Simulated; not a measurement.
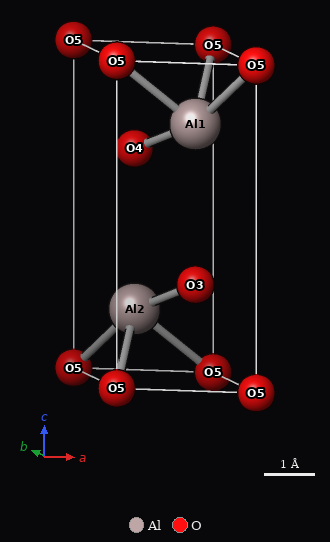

**Figure 1.** The input geometry (ball-and-stick view of the cell of the calculation, seen slightly off an axis; atoms are numbered from 1 in the order of the input).

Band-structure calculation, with input and output: Al$_{2}$O$_{3}$

System: Al$_{2}$O$_{3}$ (P-3m1, 5 atoms in the cell).
Method: DFT, r2SCAN+rVV10, plane waves, PAW, no spin polarisation.

The structure was built on a prototype by a generator. The geometry comes from this level: r2scan-rvv10. Figures and captions count atoms from 1; the log counts them from 0 in places.

The program's output
```
scf.n_extra_bands = 5 over 12 filled bands (N_el = 24.0): the run solves 17 bands
Engine: dft, aarch64-unknown-linux-gnu
Pseudopotentials: kind: paw
Pseudopotential: Al, paw, valence charge 3, recommended cutoff 500 eV (meta_gga), Al.paw
Pseudopotential: O, paw, valence charge 6, recommended cutoff 500 eV (meta_gga), O.paw
Functional definition: r2SCAN+rVV10
  parameter k0 = 0.174
  parameter k1 = 0.065
  parameter a1 = 4.9479
  exchange = r2scan_x(k0 = k0, k1 = k1, a1 = a1)
  correlation = r2scan_c + rvv10(11.95, 0.0093)
Crystal: 5 atoms, lattice volume = 47.116 Å³
Basis set: ecut = 500 eV, 1189 PW (Γ), exchange–correlation on 96×96×240 points (64 copies of the dense FFT grid, shifted against one another)
Bands: 17, of which v1, the nominal top of the filled ones, is band 12 counted from 1 (11 counted from 0)
Symmetry: 12 space group operations
Space group: P-3m1 (ITA 164), of the structure as read, at distance tolerance 3.6e-5 Å
k-points: 69 of 576
Non-local potential: Al, projectors of the file, l = 0: 2, l = 1: 2, l = 2: 1
Non-local potential: O, projectors of the file, l = 0: 2, l = 1: 2, l = 2: 1
PAW form: soft (Blöchl's): semilocal exchange-correlation on the pseudo side does not see the compensation charge
rVV10 density: all electrons in the spheres
PAW frozen core: Al, regenerated for the run's functional (the file was generated under x = pbe(κ = 0.804, μ = 0.2195149727645171), c = pbe(β = 0.06672455060314922))
PAW frozen core: O, regenerated for the run's functional (the file was generated under x = pbe(κ = 0.804, μ = 0.2195149727645171), c = pbe(β = 0.06672455060314922))
PAW one-centre angular grid: Al, 302 points (default); XC on 160 Gauss nodes
PAW one-centre angular grid: O, 302 points (default); XC on 160 Gauss nodes
Initial density: superposition of atomic densities (neutral atoms: chi_scale 0, normalization atom), corrected by the library's trained network
Initial wavefunctions: pseudopotential atomic-orbital guess
Functional: x = r2scan, c = r2scan + rvv10(b = 11.95, C = 0.0093); τ floored in thin density (d = 2e-4 eV/Å³)
SCF iter   1: F=—  HF=-2792.320474 eV  |F-HF|=—  |Δ(HF+E_count)|=         —  Δρ=7.62e-3  dr2=4.42e-2  dr2_τ=3.12e-1  ethr=1.77e-3  ⟨swp⟩=6.4  Hψ=7218  notcnv=0
preconditioner: auto → none  [insulator: Δε(μ)=5.544 eV  Ē_g=18.043 eV  σ=0.030 eV  W_gap=1.00  n_scr=4 (ndim 8)  ℏωp=26.5 eV  f_vac=0.018  D(μ)=0.00/eV (n_scr^D=0)  ε∞_Penn≈3.2]
SCF iter   2: F=—  HF=-2792.554940 eV  |F-HF|=—  |Δ(HF+E_count)|=   2.34e-1  Δρ=6.16e-3  dr2=1.02e-2  dr2_τ=1.37e-3  ethr=1.84e-4  ⟨swp⟩=3.1  Hψ=3084  notcnv=0  defer=69
SCF iter   3: F=—  HF=-2792.554065 eV  |F-HF|=—  |Δ(HF+E_count)|=   8.74e-4  Δρ=3.18e-3  dr2=3.10e-3  dr2_τ=5.01e-4  ethr=4.25e-5  ⟨swp⟩=2.2  Hψ=1989  notcnv=0  defer=69
SCF iter   4: F=—  HF=-2792.553403 eV  |F-HF|=—  |Δ(HF+E_count)|=   6.63e-4  Δρ=7.95e-4  dr2=1.73e-4  dr2_τ=4.27e-5  ethr=1.29e-5  ⟨swp⟩=2.8  Hψ=2131  notcnv=0  defer=69
SCF iter   5: F=—  HF=-2792.553374 eV  |F-HF|=—  |Δ(HF+E_count)|=   2.85e-5  Δρ=1.46e-4  dr2=3.43e-6  dr2_τ=4.61e-7  ethr=7.21e-7  ⟨swp⟩=2.5  Hψ=1678  notcnv=0  defer=69
SCF iter   6: F=—  HF=-2792.553376 eV  |F-HF|=—  |Δ(HF+E_count)|=   1.47e-6  Δρ=1.65e-5  dr2=7.25e-8  dr2_τ=9.37e-9  ethr=4.17e-10  ⟨swp⟩=8.9  Hψ=6919  notcnv=0
SCF iter   7: F=-2792.553376 eV  HF=-2792.553376 eV  |F-HF|=2.01e-9  |Δ(HF+E_count)|=   1.29e-9  Δρ=6.40e-6  dr2=7.60e-9  dr2_τ=1.33e-9  ethr=3.02e-10  ⟨swp⟩=3.0  Hψ=4539  notcnv=0
SCF 1 converged in 7 iterations: F = -2792.553376 eV  dr2 = 7.60e-9
  greatest PAW one-centre occupation: 0.869 electrons in one spin orbital (limit 2), on the O atom at site 3 (counted from 0), in its partial waves of l = 0
```

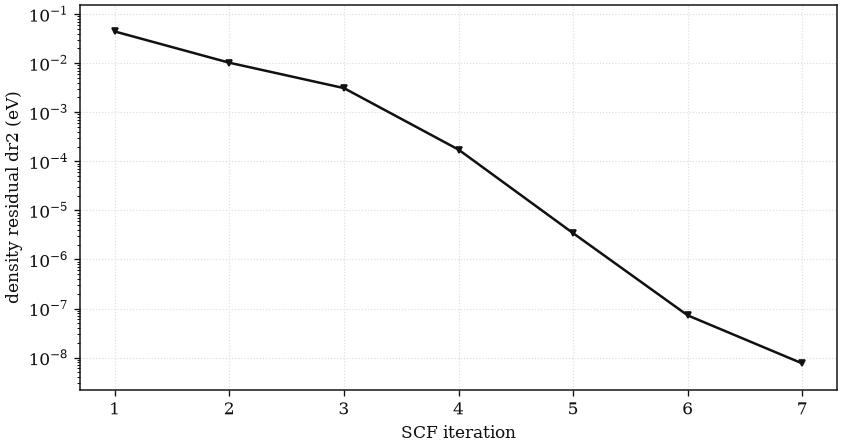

**Figure 2.** Convergence of the self-consistent field: density residual dr2 against the SCF iteration. The residual falls at every step.

```
NSCF: frozen V_eff on 6 k-points
SCF converged after 7 iterations
Free energy (F): -2792.553376 eV
Harris-Foulkes:  -2792.553376 eV  (|F-HF|=2.01e-9)
Internal energy: -2792.553376 eV  (E = F + TS)
E sigma→0 (E₀):  -2792.553376 eV
Fermi energy:    9.053437 eV
--- Per-component energies (eV) ---
  E_band       = -16.879810
  E_kinetic    = 593.475208
  E_local      = -1139.248290  (includes V_loc(G=0)·N_el)
  E_nonlocal   = 159.657023
  E_hartree    = 426.756068
  E_xc         = -298.120713
  E_vxc        = -388.167877  (∫ρ·V_xc dr)
  E_paw        = -1428.057002  (= ΣΔE_a)
  E_vpaw       = -120.012031  (= ΣTr[D̂ρ^β])
  E_aug_tail   = 0.002305  (compensation charges beyond the density's cutoff)
  E_vtau       = 23.903398  (kinetic-family band-sum trace: ∫τ·v_τ [+ j·A + Jᵃ·Aᵃ] dr)
  E_ewald      = -1106.801936
  E_core_change = -0.216039  (= ΣΔE_core)
  E_smearing   = -0.000000  (= −TS)
  E_closure    = -0.000000  (closes the sum)
  Σ components = -2792.553376   (vs F -2792.553376, Δ=0.00e0)
--- Forces (eV/Å), atoms counted from 1 ---
  atom   1  Al     0.00000000     0.00000000     0.00277422
  atom   2  Al    -0.00000000    -0.00000000    -0.00277422
  atom   3  O      0.00000000     0.00000000    -0.00323062
  atom   4  O     -0.00000000    -0.00000000     0.00323062
  atom   5  O      0.00000000     0.00000000     0.00000000
  max |Σ_I F_I| component: 9.25e-18 eV/Å
--- Stress (GPa, compression-positive) ---
        0.040080       0.000000       0.000000
        0.000000       0.040080       0.000000
       -0.000000       0.000000      -0.000918
  P = ⅓ Tr σ = 0.0264 GPa (0.264 kbar)
--- Band table (eV; the first three rows and the last of 69) ---
  k-point 0: bands = ["-14.2189", "-12.8049", "-11.8525", "0.8019", "2.9706", "4.1632", "4.1632", "4.4808", "4.4808", "5.1614", "5.1614", "6.2444", "11.7819", "14.8260", "15.6772", "20.5494", "21.0530"]
  k-point 1: bands = ["-14.1873", "-12.9178", "-11.7607", "0.5619", "3.5302", "4.1427", "4.1427", "4.5174", "4.5174", "5.1446", "5.1446", "5.7776", "12.1493", "14.7141", "15.4582", "20.6612", "21.3013"]
  k-point 2: bands = ["-14.1522", "-13.0207", "-11.6822", "0.3726", "4.1251", "4.1251", "4.4273", "4.5523", "4.5523", "4.9358", "5.1264", "5.1264", "12.5790", "14.4955", "15.2762", "20.7194", "21.2558"]
  k-point 68: bands = ["-11.9967", "-11.7035", "-11.7035", "0.4231", "0.4890", "0.4890", "2.0873", "2.5778", "2.5778", "4.3215", "5.1299", "5.1299", "17.0008", "17.0008", "18.0085", "19.5091", "19.7277"]
```

File bands.tsv
```
# k_distance	band_0	band_1	band_2	band_3	band_4	band_5	band_6	band_7	band_8	band_9	band_10	band_11	band_12	band_13	band_14	band_15	band_16
# fermi_ev = 9.053437
# lock_threshold_ev = 1e-6
# [0, 0, 0] at k_distance = 0.000000
# [0.5, 0, 0] at k_distance = 1.267322
# [0.3333333333, 0.3333333333, 0] at k_distance = 1.999011
# [0, 0, 0.5] at k_distance = 3.536970
# [0.5, 0, 0.5] at k_distance = 4.804291
# [0.3333333333, 0.3333333333, 0.5] at k_distance = 5.535980
# levels_relative_to = fermi_ev
# free_energy_ev = -2792.553376
# largest_residual_norms_ev = 2.404e-4 2.690e-4 3.699e-4 8.471e-4 6.820e-4 7.396e-4 5.702e-4 8.642e-4 1.169e-3 7.834e-4 3.053e-4 5.211e-4 5.998e-4 2.062e-3 5.810e-4 3.203e-3 1.676e-3
0.000000	-23.272351	-21.858315	-20.905986	-8.251534	-6.082869	-4.890217	-4.890217	-4.572686	-4.572686	-3.892012	-3.892012	-2.809006	2.728431	5.772581	6.623726	11.495971	11.999595
1.267322	-21.400996	-20.948800	-20.635347	-9.684603	-8.733050	-8.306044	-6.056305	-5.175526	-5.135005	-4.433190	-4.366276	-3.773394	4.947612	7.242307	8.143137	9.060753	10.039365
1.999011	-21.050230	-20.757184	-20.757184	-8.490121	-8.437251	-8.437251	-7.263134	-6.784397	-6.784397	-4.541339	-3.683546	-3.683546	7.876639	7.876639	8.894978	10.083503	10.083503
3.536970	-23.205670	-22.074141	-20.735680	-8.680788	-4.928348	-4.928348	-4.626139	-4.501097	-4.501097	-4.117603	-3.927073	-3.927073	3.525543	5.442078	6.222784	11.665928	12.202351
4.804291	-21.413248	-20.881459	-20.692862	-9.822755	-8.577313	-8.113537	-5.988921	-5.399095	-5.335450	-4.829054	-4.335289	-3.237936	5.095370	6.677321	8.202786	9.579692	9.954289
5.535980	-21.050094	-20.756944	-20.756944	-8.630343	-8.564473	-8.564473	-6.966112	-6.475633	-6.475633	-4.731906	-3.923525	-3.923525	7.947352	7.947352	8.955018	10.455643	10.674222
```

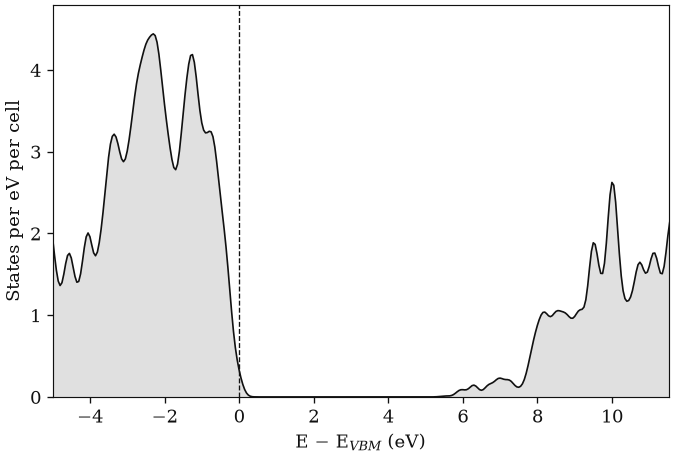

**Figure 3.** Density of states (the curve is built from the levels of the k mesh with Gaussians 0.3 eV wide, which also blur the band edges), with energies from the valence-band top. There is a gap of 5.53 eV on the k-point mesh. Small ripples come from the finite k-point mesh.

This output came from the following input.

Input
```yaml
crystal:
  lattice:
    - [2.8624128987, 2.6e-09, 0.0]
    - [-1.4312064516, 2.4789222851, 0.0]
    - [0.0, 0.0, 6.6401340329]
  atoms:
    - { symbol: Al, position: [0.6666666667, 0.3333333333, 0.7951880455] }
    - { symbol: Al, position: [0.3333333333, 0.6666666667, 0.2048119545] }
    - { symbol: O, position: [0.6666666667, 0.3333333333, 0.3048950149] }
    - { symbol: O, position: [0.3333333333, 0.6666666667, 0.6951049851] }
    - { symbol: O, position: [0.0, 0.0, 0.0] }
kpoints:
  mp_grid: { grid: [12, 12, 4] }
  band_path:
    path:
      - [0.0, 0.0, 0.0]
      - [0.5, 0.0, 0.0]
      - [0.3333333333, 0.3333333333, 0.0]
      - [0.0, 0.0, 0.5]
      - [0.5, 0.0, 0.5]
      - [0.3333333333, 0.3333333333, 0.5]
    npoints: 1
hamiltonian:
  xc: r2scan
  dispersion: rvv10
scf:
  occupations: { method: fermi_dirac, width: 0.03 }
  n_extra_bands: 5
output:
  forces: true
  stress: true
  eigenvalues: true
```

Run as:
```bash
dft run input.yaml --threads 2 --pin off --max-ram 2211MiB --backend cpu --events-out ev --progress --plain --runs-dir out
```

Summary

| quantity | value |
| --- | --- |
| outcome | converged |
| space group (tolerance 0.01 Å) | P-3m1 (164) |
| electrons treated | 24 |
| free energy | −2792.5534 eV |
| Fermi energy | 9.053 eV |
| gap on the k-point mesh | 5.53 eV |
| pressure | 0.03 GPa |
| largest force (length of the vector) | 0.003 eV/Å |
| hardware | 2 threads of Arm Neoverse V1, 24 GiB of memory available, shared host |
| wall time | 6.6 s (CPU time 13 s) |
| peak memory | 0.5 GiB |
